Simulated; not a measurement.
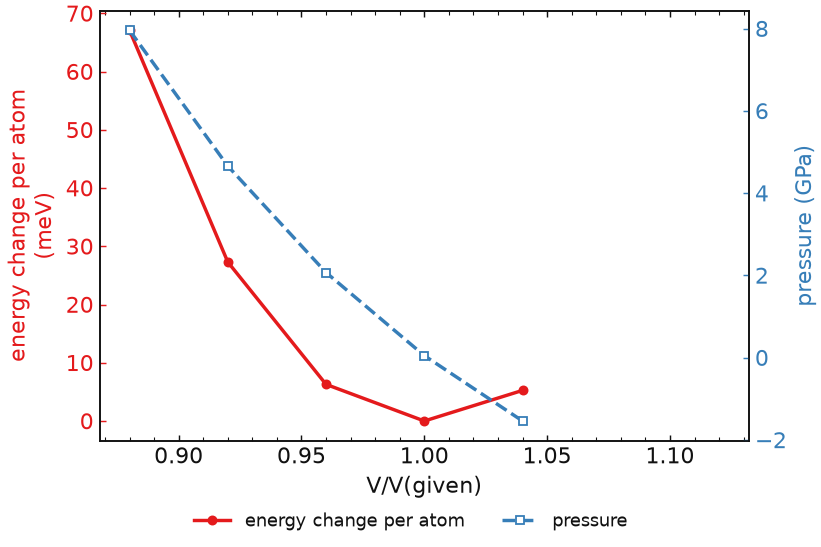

The plot gives the computed energy change per atom and pressure against V/V(given) for In, space group P6_3/mmc (No. 194).

Cell as given: a = 3.314 Å, b = 3.314 Å, c = 10.758 Å, α = 90.00°, β = 90.00°, γ = 120.00°; 4 atoms.

Calculation: plane-wave DFT, scalar-relativistic PAW made under PBE with cores redone for the functional, no dispersion; the given relaxed cell is scaled uniformly, energy at zero smearing counts from the unscaled cell, pressure at the given Fermi-Dirac smearing is positive in compression. Level: PBEsol, no spin polarisation.

- wave cutoff: 420 eV
- smearing width: 0.1 eV
- k mesh: 12×12×4

V(given) is 25.57 Å³/atom.

The points at V/V(given) 1.08 and 1.12 are left out of the plot. What values does the calculation give there?

```
V/V(given)  energy change per atom (meV)  pressure (GPa)
      1.08                         19.57           -2.78
      1.12                         40.95           -3.75
```

Run times: 7 timed runs behind this (PBEsol equation of state; inputs of 4 atoms) needed 4.7 to 8.4 s of wall time each (median 5.1 s), on 2 threads of Arm Neoverse V2. The hosts were shared with other jobs. The program was a development build.
